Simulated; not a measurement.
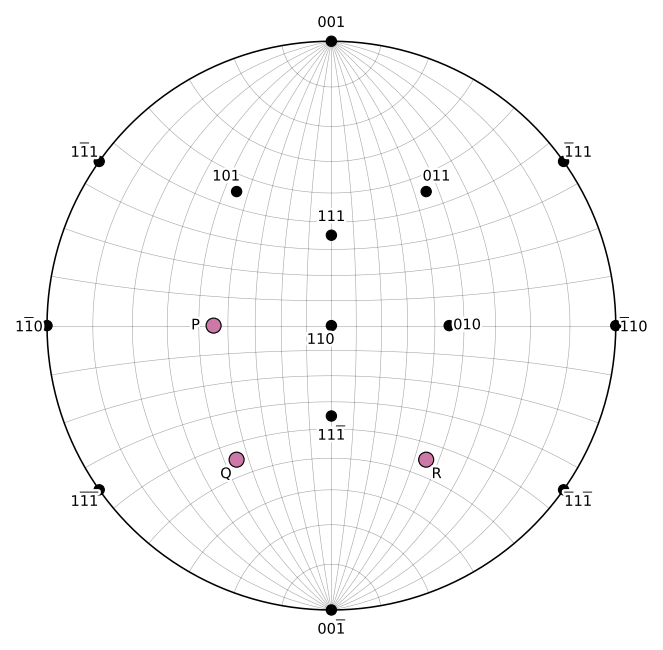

For FeN, the input geometry of an electronic-structure calculation (not necessarily at equilibrium); the starting structure was generated, so it need not be a known form of this composition: stereographic projection of plane normals (upper hemisphere) centred on (1 1 0). Symmetry computed with spglib at a tolerance of 0.002 Å; standard conventional cell.

a = 4.223 Å, b = 4.223 Å, c = 4.223 Å, α = 90.00°, β = 90.00°, γ = 90.00°.

**Index the poles marked P, Q, R.**

P is (1 0 0), 45.0° from the centre; Q is (1 0 −1), 60.0° from the centre; R is (0 1 −1), 60.0° from the centre.

**What is the angle between the normals of (1 1 0) and (0 0 −1), and what are their d_hkl = 1/|g|?**

90.0°; d = 2.986 Å and 4.223 Å.

Cost: the calculation behind this (2 atoms in its input) took 1.9 min (wall time) on one thread of Arm Neoverse V1. The host was shared, and the program was a development build.
